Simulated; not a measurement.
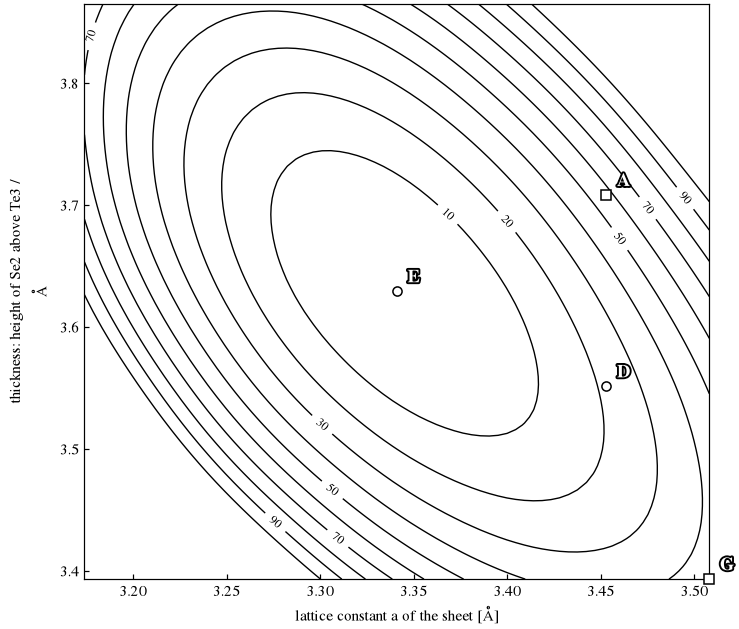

A two-dimensional sheet of TeWSe of the 1T type (3 atoms in the cell). The lattice constant and the thickness of a sheet are varied, nothing relaxed. Coordinates scanned: (1) lattice constant a of the sheet (both vectors scaled alike); (2) thickness: height of Se2 above Te3, all heights scaled alike. The scan uses a 7 × 7 grid. Points are written as (first, second). Energies are in meV/atom, from the lowest grid point. All numbers below come from an electronic-structure code, DFT PBE+D3(BJ), scalar-relativistic, plane waves, PAW. Settings: cutoff 420 eV, k-mesh 12×12×1, gaussian smearing 0.01 eV, no spin polarisation.

The picture shows contour lines labelled in meV/atom (none above 100), lettered points. Between grid points the surface is interpolated.

**Rank the lettered points by energy, lowest first.**

E (0 meV/atom), D (22 meV/atom), G (46 meV/atom), A (57 meV/atom).

**What kind of point is each of A, D, E: minimum, saddle, maximum or slope?**

A: on a slope; D: on a slope; E: minimum. (In these two coordinates alone; a stationary point may lie a little off the grid point.)

Run time: the run behind this (3 atoms in its input) needed 13 min on one thread of Arm Neoverse V2. Launch command: `dft run input.yaml --threads 1 --pin off --max-ram 3072MiB --backend cpu --events-out ev --progress --plain --runs-dir out`. The host was shared, so the time is rough. The program was a development build.
